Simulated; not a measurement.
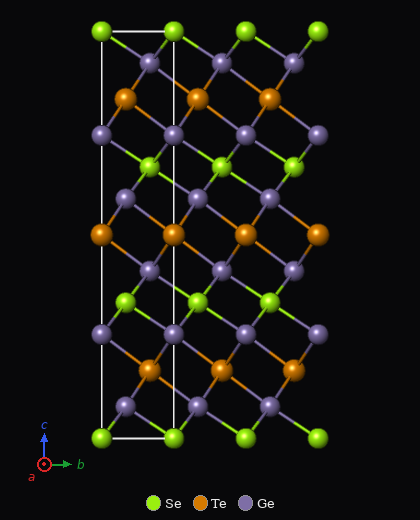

The picture looks along a close-packed row of the hexagonal mesh; c points upwards. Every atom sits on one of the three columns of the mesh; call them A, B, C in the order in which they first turn up. The sequence starts with the first layer at or above the cell's origin.

Ge2TeSe: coordinates from a relaxation with DFT, PBE, plane waves, PAW; the starting structure was generated, so it need not be a known form of this composition.

Question: List the layers of one repeat.

Answer: Se(A) – Ge(B) – Te(C) – Ge(A) – Se(B) – Ge(C) – Te(A) – Ge(B) – Se(C) – Ge(A) – Te(B) – Ge(C) (twelve layers in 20.19 Å).

Question: How are the Se and Te layers alone stacked?

Answer: Se and Te layers alone: ACBACB, the cubic close-packed type.

Question: Which positions between or in the Se and Te layers do the other atoms fill?

Answer: Ge: six octahedral sites, counted in one hexagonal cell.

Heights of the layers:

```tsv
layer	atoms (column)	height (Å)	to next (Å)
1	Se(A)	0.00	1.57
2	Ge(B)	1.57	1.79
3	Te(C)	3.37	1.79
4	Ge(A)	5.16	1.57
5	Se(B)	6.73	1.57
6	Ge(C)	8.30	1.79
7	Te(A)	10.10	1.79
8	Ge(B)	11.89	1.57
9	Se(C)	13.46	1.57
10	Ge(A)	15.03	1.79
11	Te(B)	16.83	1.79
12	Ge(C)	18.62	1.57
```

Run time: the PBE relaxation behind this (4 atoms in its input) took 76 s of wall time on 2 threads (processor not recorded). The program was a development build.
